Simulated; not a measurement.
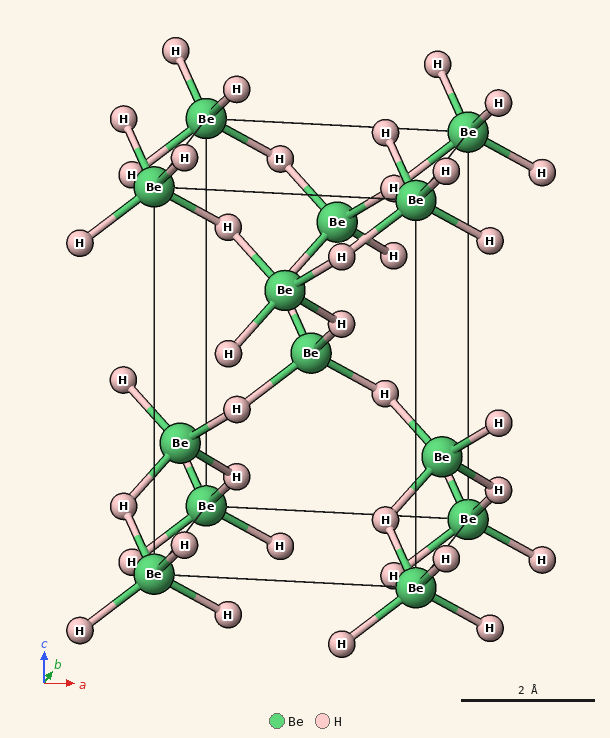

The figure gives a ball-and-stick picture of the atoms, viewed slightly off an axis. The frame is the conventional unit cell; atoms at its boundary are shown with their periodic copies. The first bonded neighbours in the surrounding cells are also shown.

BeH2, space group I-42d (No. 122), a = 4.040 Å, b = 4.040 Å, c = 6.072 Å, α = 90.00°, β = 90.00°, γ = 90.00°. Origin of the cell: a structure type filled with these elements by a generator (whether the compound takes this form wasn't checked). Earlier steps of the study may have refined or changed the cell and positions. A calculation with the program used it as input.

This one geometry was computed with an electronic-structure code (DFT, plane waves, PAW) at four levels of theory: r2SCAN, LDA, HSE06 and PBE.

Which level gives the highest pressure at this volume, and what does that say about its equilibrium volume?

Answer. Highest: PBE (0.0 GPa), which points to the largest equilibrium volume. Lowest, with the smallest volume: LDA (-2.3 GPa). Levels within 0.5 GPa of each other can't be told apart.

How does the band gap change with the level of theory?

Answer. LDA: a gap of 4.38 eV, indirect; PBE: a gap of 4.74 eV, indirect; r2SCAN: a gap of 5.17 eV, indirect; HSE06: a gap of 5.90 eV, indirect.

Collect the results in a table.

Answer.
| level | cutoff (eV) | k-mesh of the run's cell | gap (eV) | pressure (GPa) |
| --- | --- | --- | --- | --- |
| r2SCAN | 500 | 8×8×8 | 5.17 | -0.8 |
| LDA | 420 | 8×8×8 | 4.38 | -2.3 |
| HSE06 | 420 | 6×6×6 | 5.90 | -0.7 |
| PBE | 420 | 8×8×8 | 4.74 | 0.0 |

Gaps are taken on the k-mesh, the band path or extra points of each run.

Wall-clock times with 6 atoms in the input: PBE single point, 26 s; LDA single point, 27 s; r2SCAN single point, 31 s; HSE06 single point, 2.1 min. They ran on 4 threads of Intel Xeon Platinum 8259CL (Skylake/Cascade Lake). Launch command: `dft run input.yaml --threads 4 --pin off --max-ram 8192MiB --backend cpu --events-out ev --progress --plain --runs-dir out`. This isn't a like-for-like benchmark. The hosts were shared with other jobs. The program was a development build.
